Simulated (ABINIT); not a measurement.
## Hubbard response calculation of MnAs (part 1 of 2)

- system: MnAs (2 atoms in the cell)
- method: Kohn-Sham DFT of a periodic cell, PBEsol, DFT+U, unnamed-code PAW PBE default generated set, frozen core, spin-polarised (ABINIT 10.8.3)

The structure was made by swapping elements on the sites of another compound; it need not be a known phase. Some settings of this run were made unusual or wrong on purpose.

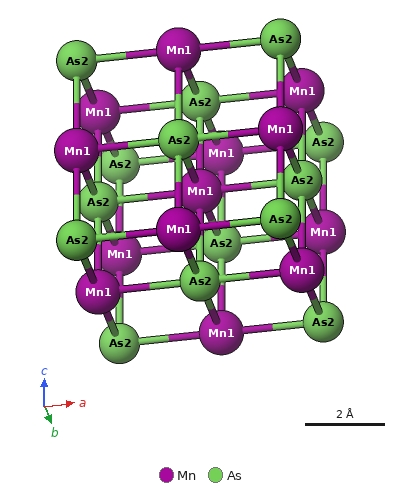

Figure 1. The structure as given in the input (ball-and-stick view of the cell 4 times as large as that of the calculation, set on its symmetry axes, seen at an oblique angle; atoms are numbered from 1 in the order of the input). Near neighbours in the crystal (not all of them lie inside the picture): Mn has 6 As at 2.67 Å; As has 6 Mn at 2.67 Å.

### What the run reported

| quantity | value |
| --- | --- |
| outcome | converged |
| space group (tolerance 0.01 Å) | Fm-3m (225) |
| electrons treated | 30 |
| free energy | −5947.6752 eV |
| Fermi energy of the self-consistent step | 3.923 eV |
| gap on the k-point mesh | none (metallic) |
| net moment of the cell | 3.89 μB |
| pressure | −8.97 GPa |
| largest force (length of the vector) | under 0.001 eV/Å |
| hardware | 1 thread of Arm Neoverse V2, 24 GiB of memory available, shared host |
| wall time | 3.9 min |
| peak memory | 0.34 GiB |

Some settings of this run were drawn to be unusual or wrong (tolvrs set to 0.001 (from 1e-09)). It converged; results that depend on the unusual settings are not reference values. Points of doubt noted for this run: cell small for linear response.

### Input file
```
# Datasets
ndtset 2

# Pseudopotentials
pp_dirpath "./"
pseudos "Mn.GGA_PBE-dft.xml, As.GGA_PBE-dft.xml"

# Structure
acell 7.1297365654 7.1297365654 7.1297365654
rprim
     0.0000000000     0.7071067812     0.7071067812
     0.7071067812     0.0000000000     0.7071067812
     0.7071067812     0.7071067812     0.0000000000
ntypat 2
znucl 25 33
natom 2
typat 1 2
xred
            1/2            1/2            1/2
            0.0            0.0            0.0

# Plane-wave basis
ecut 14.0
pawecutdg 28.0
pawxcdev 0

# k points
kptopt 2
ngkpt 4 4 4
nshiftk 1
shiftk 0.0 0.0 0.0

# Exchange and correlation
ixc -116133

# Bands and occupations
nband 20
occopt 3
tsmear 0.05 eV

# Spin
nsppol 2
spinat
     0.0000000000     0.0000000000     4.0000000000
     0.0000000000     0.0000000000     0.0000000000
nsym 1

# DFT+U
usepawu 1
lpawu 2 -1
upawu 0.0 0.0 eV
jpawu 0.0 0.0 eV
dmatpuopt 2

# SCF cycle
nstep 75
tolvrs 0.001

# Output
prteig 0
prtebands 0
prtden 0
prtwf 0

# Linear response
irdwfk 1
macro_uj 4
pawujat 1
pawujv1 -0.1 eV
pawujv2 0.1 eV
```

### File gs.abi
```
# Pseudopotentials
pp_dirpath "./"
pseudos "Mn.GGA_PBE-dft.xml, As.GGA_PBE-dft.xml"

# Structure
acell 7.1297365654 7.1297365654 7.1297365654
rprim
     0.0000000000     0.7071067812     0.7071067812
     0.7071067812     0.0000000000     0.7071067812
     0.7071067812     0.7071067812     0.0000000000
ntypat 2
znucl 25 33
natom 2
typat 1 2
xred
            1/2            1/2            1/2
            0.0            0.0            0.0

# Plane-wave basis
ecut 14.0
pawecutdg 28.0
pawxcdev 0

# k points
kptopt 2
ngkpt 4 4 4
nshiftk 1
shiftk 0.0 0.0 0.0

# Exchange and correlation
ixc -116133

# Bands and occupations
nband 20
occopt 3
tsmear 0.05 eV

# Spin
nsppol 2
spinat
     0.0000000000     0.0000000000     4.0000000000
     0.0000000000     0.0000000000     0.0000000000
nsym 1

# DFT+U
usepawu 1
lpawu 2 -1
upawu 0.0 0.0 eV
jpawu 0.0 0.0 eV
dmatpuopt 2

# SCF cycle
nstep 120
tolvrs 1.0e-9

# Output
prteig 0
prtebands 0
prtden 0
```

Launch command:
```bash
abinit gs.abi > log 2>&1
ln -s gso_WFK runi_DS1_WFK
ln -s gso_WFK runi_DS2_WFK
abinit run.abi > log 2>&1
lruj runo_DS1_LRUJ.nc runo_DS2_LRUJ.nc > lruj.log 2>&1
```

### Log
```
.Version 10.8.3 of ABINIT
 DATASET    1 : space group P1 (#  1); Bravais aP (primitive triclinic)
================================================================================
 Values of the parameters that define the memory need for DATASET  1.
     intxc =       0    ionmov =       0      iscf =      17    lmnmax =      31
     lnmax =       9     mgfft =      27  mpssoang =       4    mqgrid =    3001
     natom =       2  nloc_mem =       2    nspden =       2   nspinor =       1
    nsppol =       2      nsym =       1    n1xccc =       1    ntypat =       2
    occopt =       3   xclevel =       2
       mpw =         648          nfft =       19683          nkpt =          36
 PAW method is used; the additional fine FFT grid is defined by:
   mgfftf=        36    nfftf =     46656
================================================================================
================================================================================

 DATASET    2 : space group P1 (#  1); Bravais aP (primitive triclinic)
================================================================================
 Values of the parameters that define the memory need for DATASET  2.
     intxc =       0    ionmov =       0      iscf =      17    lmnmax =      31
     lnmax =       9     mgfft =      27  mpssoang =       4    mqgrid =    3001
     natom =       2  nloc_mem =       2    nspden =       2   nspinor =       1
    nsppol =       2      nsym =       1    n1xccc =       1    ntypat =       2
    occopt =       3   xclevel =       2
       mpw =         648          nfft =       19683          nkpt =          36
 PAW method is used; the additional fine FFT grid is defined by:
   mgfftf=        36    nfftf =     46656
================================================================================
================================================================================

--------------------------------------------------------------------------------
------------- Echo of variables that govern the present computation ------------
--------------------------------------------------------------------------------
 -outvars: echo values of preprocessed input variables --------
            acell      7.1297365654E+00  7.1297365654E+00  7.1297365654E+00 Bohr
              amu      5.49380500E+01  7.49215900E+01
         atvshift1      -0.00367   -0.00367   -0.00367   -0.00367   -0.00367
                         0.00367    0.00367    0.00367    0.00367    0.00367
                         0.00000    0.00000    0.00000    0.00000    0.00000
                         0.00000    0.00000    0.00000    0.00000    0.00000
         atvshift2       0.00367    0.00367    0.00367    0.00367    0.00367
                        -0.00367   -0.00367   -0.00367   -0.00367   -0.00367
                         0.00000    0.00000    0.00000    0.00000    0.00000
                         0.00000    0.00000    0.00000    0.00000    0.00000
           diemix      4.50000000E-01
             ecut      1.40000000E+01 Hartree
           irdwfk           1
              ixc     -116133
           jdtset        1    2
           kptopt           2
         kptrlatt        4    0    0      0    4    0      0    0    4
          kptrlen      2.85189463E+01
            lpawu           2      -1
         macro_uj        4
            natom           2
            nband          20
        natvshift        5
           ndtset           2
            ngfft          27      27      27
          ngfftdg          36      36      36
             nkpt          36
           nspden           2
           nsppol           2
            nstep          75
             nsym           1
           ntypat           2
           occopt           3
        pawecutdg      2.80000000E+01 Hartree
           pawujv1    -3.6749322176E-03 Hartree
           pawujv2     3.6749322176E-03 Hartree
         pawxcdev           0
           prtden           0
        prtebands           0
           prteig           0
            prtwf           0
            rprim      0.0000000000E+00  7.0710678120E-01  7.0710678120E-01
                       7.0710678120E-01  0.0000000000E+00  7.0710678120E-01
                       7.0710678120E-01  7.0710678120E-01  0.0000000000E+00
          spgroup           1
           spinat      0.0000000000E+00  0.0000000000E+00  4.0000000000E+00
                       0.0000000000E+00  0.0000000000E+00  0.0000000000E+00
           tolvrs      1.00000000E-03
           tsmear      1.83746611E-03 Hartree
            typat      1  2
          usepawu           1
           useylm           1
           xangst      2.6678390082E+00  2.6678390082E+00  2.6678390082E+00
                       0.0000000000E+00  0.0000000000E+00  0.0000000000E+00
            xcart      5.0414850736E+00  5.0414850736E+00  5.0414850736E+00
                       0.0000000000E+00  0.0000000000E+00  0.0000000000E+00
             xred      5.0000000000E-01  5.0000000000E-01  5.0000000000E-01
                       0.0000000000E+00  0.0000000000E+00  0.0000000000E+00
            znucl       25.00000   33.00000

================================================================================

 chkinp: Checking input parameters for consistency, jdtset=   1.

 chkinp: Checking input parameters for consistency, jdtset=   2.

================================================================================
== DATASET  1 ==================================================================

--- !DatasetInfo
iteration_state: {dtset: 1, }
dimensions: {natom: 2, nkpt: 36, mband: 20, nsppol: 2, nspinor: 1, nspden: 2, mpw: 648, }
cutoff_energies: {ecut:  14.0, pawecutdg:  28.0, }
electrons: {nelect:   3.00000000E+01, charge:   0.00000000E+00, occopt:   3.00000000E+00, tsmear:   1.83746611E-03, }
meta: {optdriver: 0, ionmov: 0, optcell: 0, iscf: 17, paral_kgb: 0, }
...

 Real(R)+Recip(G) space primitive vectors, cartesian coordinates (Bohr,Bohr^-1):
 R(1)=  0.0000000  5.0414851  5.0414851  G(1)= -0.0991771  0.0991771  0.0991771
 R(2)=  5.0414851  0.0000000  5.0414851  G(2)=  0.0991771 -0.0991771  0.0991771
 R(3)=  5.0414851  5.0414851  0.0000000  G(3)=  0.0991771  0.0991771 -0.0991771
 Unit cell volume ucvol=  2.5627453E+02 bohr^3
 Angles (23,13,12)=  6.00000000E+01  6.00000000E+01  6.00000000E+01 degrees

 Coarse grid specifications (used for wave-functions):

 getcut: wavevector=  0.0000  0.0000  0.0000  ngfft=  27  27  27
         ecut(hartree)=     14.000   => boxcut(ratio)=   2.16826

 Fine grid specifications (used for densities):

 getcut: wavevector=  0.0000  0.0000  0.0000  ngfft=  36  36  36
         ecut(hartree)=     28.000   => boxcut(ratio)=   2.11975

--- Pseudopotential description ------------------------------------------------
- pspini: atom type   1  psp file is ./Mn.GGA_PBE-dft.xml
 Pseudopotential format is: paw10
 basis_size (lnmax)=  9 (lmn_size= 31), orbitals=   0   0   0   1   1   2   2   2   3
 Spheres core radius: rc_sph= 2.63805767
 Shapefunction is NUMERIC type: directly read from atomic data file
 Radius for shape functions =  2.63805767
 Compensation charge density is not taken into account in XC energy/potential

- pspini: atom type   2  psp file is ./As.GGA_PBE-dft.xml
 Pseudopotential format is: paw10
 basis_size (lnmax)=  8 (lmn_size= 30), orbitals=   0   0   1   1   2   2   2   3
 Spheres core radius: rc_sph= 2.63805767
 Shapefunction is NUMERIC type: directly read from atomic data file
 Radius for shape functions =  2.63805767
 Compensation charge density is not taken into account in XC energy/potential

   2.05713835E+03                                ecore*ucvol(ha*bohr**3)
--------------------------------------------------------------------------------

-inwffil : will read wavefunctions from disk file runi_DS1_WFK

 ******************************************
 DFT+U Method used: FLL
 ******************************************

================================================================================

--- !BeginCycle
iteration_state: {dtset: 1, }
solver: {iscf: 17, nstep: 75, nline: 4, wfoptalg: 10, }
tolerances: {tolvrs: 1.00E-03, }
...

     iter   Etot(hartree)      deltaE(h)  residm     nres2   difmagsph maxmagsph
 ETOT  1  -218.58731049186    -2.186E+02 2.251E-06 8.360E-03 4.030E+00 4.030E+00
 ETOT  2  -218.58731302475    -2.533E-06 1.078E-06 9.703E-03 7.408E-04 4.029E+00
 ETOT  3  -218.58731911941    -6.095E-06 5.883E-06 2.281E-03 5.716E-03 4.035E+00
 ETOT  4  -218.58732295410    -3.835E-06 5.366E-06 2.083E-03 1.982E-03 4.034E+00
 ETOT  5  -218.58732574365    -2.790E-06 1.576E-06 1.196E-04 3.254E-03 4.037E+00

 At SCF step    5       nres2   =  1.20E-04 < tolvrs=  1.00E-03 =>converged.

 Cartesian components of stress tensor (hartree/bohr^3)
  sigma(1 1)=  2.64040273E-04  sigma(3 2)= -1.99873055E-10
  sigma(2 2)=  2.64039426E-04  sigma(3 1)=  1.43771356E-09
  sigma(3 3)=  2.64039767E-04  sigma(2 1)=  8.22461809E-10

--- !ResultsGS
iteration_state: {dtset: 1, }
comment   : Summary of ground state results
lattice_vectors:
- [  0.0000000,   5.0414851,   5.0414851, ]
- [  5.0414851,   0.0000000,   5.0414851, ]
- [  5.0414851,   5.0414851,   0.0000000, ]
lattice_lengths: [   7.12974,    7.12974,    7.12974, ]
lattice_angles: [ 60.000,  60.000,  60.000, ] # degrees, (23, 13, 12)
lattice_volume:   2.5627453E+02
convergence: {deltae: -2.790E-06, res2:  1.196E-04, residm:  1.576E-06, diffor: null, }
etotal    :  -2.18587326E+02
entropy   :   0.00000000E+00
fermie    :   1.44803854E-01
cartesian_stress_tensor: # hartree/bohr^3
- [  2.64040273E-04,   8.22461809E-10,   1.43771356E-09, ]
- [  8.22461809E-10,   2.64039426E-04,  -1.99873055E-10, ]
- [  1.43771356E-09,  -1.99873055E-10,   2.64039767E-04, ]
pressure_GPa:  -7.7683E+00
xred      :
- [  5.0000E-01,   5.0000E-01,   5.0000E-01, Mn]
- [  0.0000E+00,   0.0000E+00,   0.0000E+00, As]
cartesian_forces: # hartree/bohr
- [ -8.46687867E-08,  -1.46954840E-07,  -2.86244985E-07, ]
- [  8.46687867E-08,   1.46954840E-07,   2.86244985E-07, ]
force_length_stats: {min:   3.32717177E-07, max:   3.32717177E-07, mean:   3.32717177E-07, }
...

 Integrated electronic and magnetization densities in atomic spheres:
 ------------------------------------------------------------------------------------------------------------
 Radius=ratsph(iatom), smearing ratsm=  0.0000. Diff(up-dn)=approximate z local magnetic moment.
    Atom    Radius    up_density   dn_density  Total(up+dn)  Diff(up-dn)
    1 Mn   2.63806     9.064155     5.026937     14.091092     4.037219
    2 As   2.63806     6.991187     7.148877     14.140064    -0.157690
 ------------------------------------------------------------------------------------------------------------
  Sum:                16.055343    12.175813     28.231156     3.879529
 Total magnetization (from the atomic spheres):                3.879529
 Total magnetization (exact up - dn):                          3.946835

 ---------- DFT+U DATA ---------------------------------------------------

 ====== For Atom     1, occupations for correlated orbitals. lpawu =   2

 Atom   1. Occ. for lpawu and for spin  1 =   4.56818
 Atom   1. Occ. for lpawu and for spin  2 =   0.65000
 => On atom   1,  local Mag. for lpawu is       -3.918185

 == Occupation matrix for correlated orbitals:

 Occupation matrix for spin  1
     0.93928   -0.00000   -0.00000    0.00000    0.00000
    -0.00000    0.93928    0.00000    0.00000    0.00000
    -0.00000    0.00000    0.87518    0.00000    0.00000
     0.00000    0.00000    0.00000    0.93928    0.00000
     0.00000    0.00000    0.00000    0.00000    0.87518

 Occupation matrix for spin  2
     0.06698    0.00000   -0.00000   -0.00000   -0.00000
     0.00000    0.06698   -0.00000   -0.00000    0.00000
    -0.00000   -0.00000    0.22452   -0.00000   -0.00000
    -0.00000   -0.00000   -0.00000    0.06698    0.00000
    -0.00000    0.00000   -0.00000    0.00000    0.22452

 ---------- calculate U, (J) start ----------

 All pawujat  ok and equal to   1
 macro_uj=4 and nspden=2, Hunds J determination -- L. MacEnulty August 2021

*********************************************************************
************************  Linear Response J  ************************

 Info printed for perturbed atom:    1

  Perturbations         Magnetizations
 --------------- -----------------------------
    beta  [eV]     Unscreened      Screened
 --------------- -----------------------------
   0.0000000000   3.8562932065   3.8562932065
  -0.1000000000   3.8813793400   3.9218370705

                    Scalar response functions:
                    Chi0 [eV^-1]:     -0.55747
                    Chi [eV^-1]:      -0.65544

 The scalar J from the two-point regression scheme is   0.26812 eV.
*********************************************************************
*********************************************************************
Note: For more reliable linear regressions of the response
matrices, it is advised that you have more than two points.
See the LRUJ protocol for more information.
```
